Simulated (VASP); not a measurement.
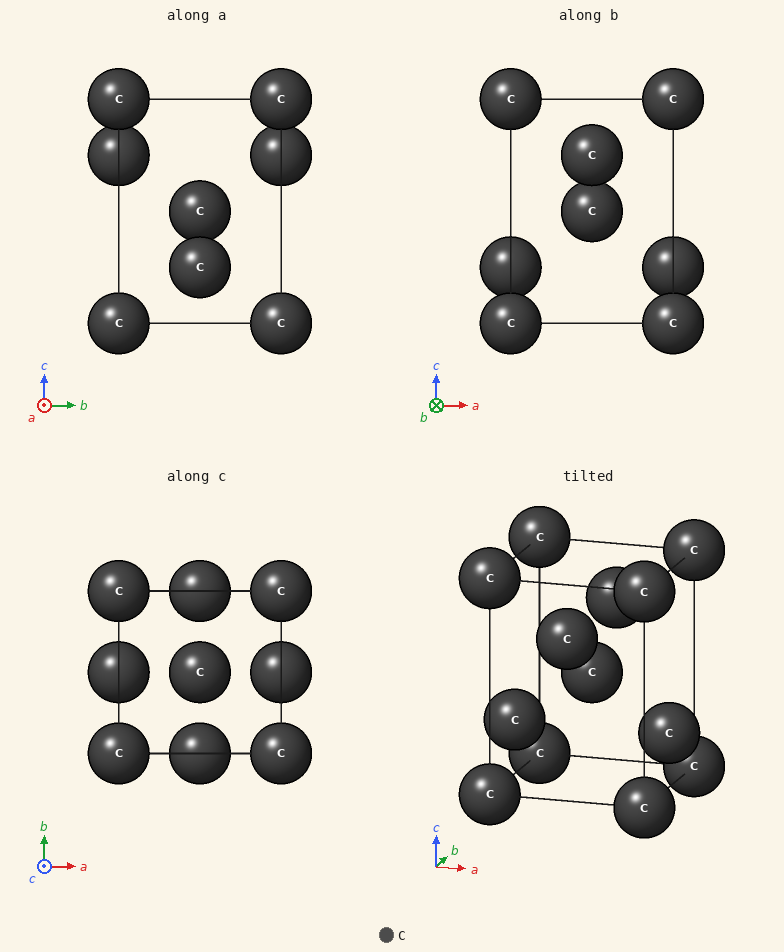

Drawn in the spheres-only manner and seen along the a axis, along the b axis, along the c axis and slightly off an axis. The lines enclose the conventional unit cell; boundary atoms appear with their images.

Lattice parameters: a = 2.5678 Å, b = 2.5678 Å, c = 3.5453 Å, α = 90.000°, β = 90.000°, γ = 90.000°.

**Write down what is shown as a CIF in P1 with every atom of the cell.**

```cif
data_structure
_symmetry_space_group_name_H-M 'P 1'
_symmetry_Int_Tables_number 1
_cell_length_a 2.5678
_cell_length_b 2.5678
_cell_length_c 3.5453
_cell_angle_alpha 90.000
_cell_angle_beta 90.000
_cell_angle_gamma 90.000
_cell_volume 23.38
loop_
_atom_site_label
_atom_site_type_symbol
_atom_site_fract_x
_atom_site_fract_y
_atom_site_fract_z
_atom_site_occupancy
C1 C 0.0000 0.0000 0.0000 1
C2 C 0.0000 0.5000 0.2500 1
C3 C 0.5000 0.5000 0.5000 1
C4 C 0.5000 0.0000 0.7500 1
```

Origin of the cell: a structure type filled with this element by a generator (whether the element takes this form wasn't checked). The cell was then strained or its atoms displaced on purpose. A calculation with VASP used it as input.

At this level of theory the cell isn't at rest (stretched, at -10 GPa), so its distances can differ from those at equilibrium, the more so the softer the solid.

The PBE single point behind this (2 atoms in its input) took 16 s on one MPI rank of Intel Xeon Platinum 8488C. Command: `mpirun -np 1 vasp_std`. The host was shared with other jobs.
